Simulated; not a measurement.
**HfSiO$_{4}$: density, localisation and related maps**

Input

```
crystal:
  lattice:
    - [3.54365742, 0.0, 0.0]
    - [0.0, 3.54365742, 0.0]
    - [0.0, 0.0, 5.09969199]
  atoms:
    - { symbol: Hf, position: [0.0, 0.0, 0.0] }
    - { symbol: Si, position: [0.5, 0.5, 0.5] }
    - { symbol: O, position: [0.5, 0.0, 0.73274685] }
    - { symbol: O, position: [0.0, 0.5, 0.26725315] }
    - { symbol: O, position: [0.5, 0.0, 0.26725315] }
    - { symbol: O, position: [0.0, 0.5, 0.73274685] }
kpoints:
  mp_grid: { grid: [6, 6, 4] }
hamiltonian:
  xc: pbesol
scf:
  occupations: { method: fermi_dirac, width: 0.03 }
relax:
  f_tol: 0.01
  cell: {}
  max_steps: 120
output:
  write_density: true
  write_potential: true
  elf: true
  volumetric_format: npy
```

Command:

```sh
dft run input.yaml --threads 2 --pin off --max-ram 20275MiB --backend cpu --events-out ev --progress --plain --runs-dir out
```

Below, planes, directions and counts refer to the conventional cell (a = 3.40 Å, b = 3.40 Å, c = 4.87 Å, α = 90.00°, β = 90.00°, γ = 90.00°).

The fields are those of the relaxed geometry.

Space group P4/mmm; a cell that goes back to a database of computed crystals (as listed there, or changed since), not necessarily the ambient phase; started from the NaHoF4-123 prototype, which need not be the ambient phase.

These are results of DFT, PBEsol, plane waves, PAW, not measurements.

Core electrons are frozen (PAW), and the valence fields are smoothed inside the atomic spheres.

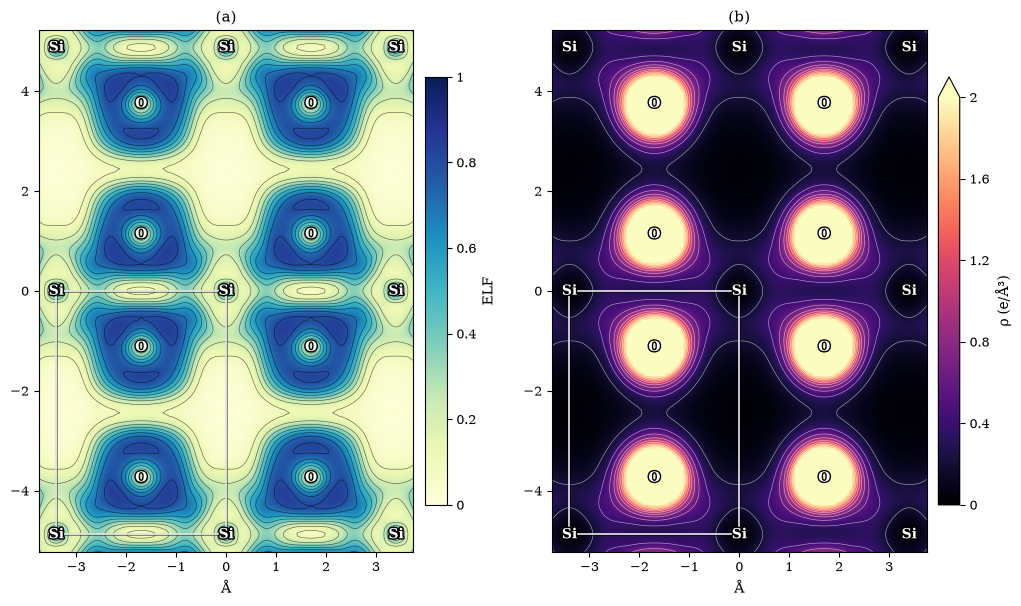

Figure 1. (a) ELF; (b) valence charge density (pseudo) on the (010) plane of the conventional cell.

Describe what can be read from this map.

Answer. Atoms in the plane: Si and O.
Si–O (2.04 Å): the density is about 0.54 e/Å³ at the midpoint; the ELF peaks at about 0.85 between the atoms.
Between the atoms the lowest density in this plane is 0.03 e/Å³.

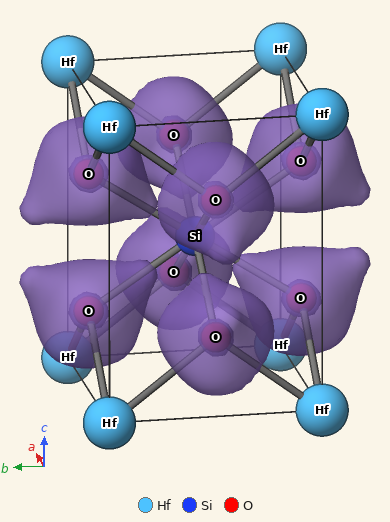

Figure 2. Isosurface of the ELF at 0.6 (purple), seen at an oblique angle. Only the valence region is drawn (cores and ρ < 0.01 e/Å³ removed). Sticks mark near contacts.

Identify the bonds, lone pairs and shells in this picture.

Answer. At this value the surface marks out four regions on O in which the atom's valence shell and bonds are merged, counted in one cell of 6 atoms. Any copies at cell faces, edges or corners count once. Along the contacts the grid gives the following. Hf–O (2.14 Å): the ELF peaks at about 0.85 in the valence shell of O, 0.6 Å from its nucleus, and drops to about 0.20 between the two atoms (no localised pair shows between them).

Run time: the PBEsol relaxation behind this (6 atoms in its input) needed 12 s on 2 threads of AMD EPYC 7R13 (Zen 3), with a peak memory of 0.61 GiB. The host was shared, so the time is rough. The program was a development build.
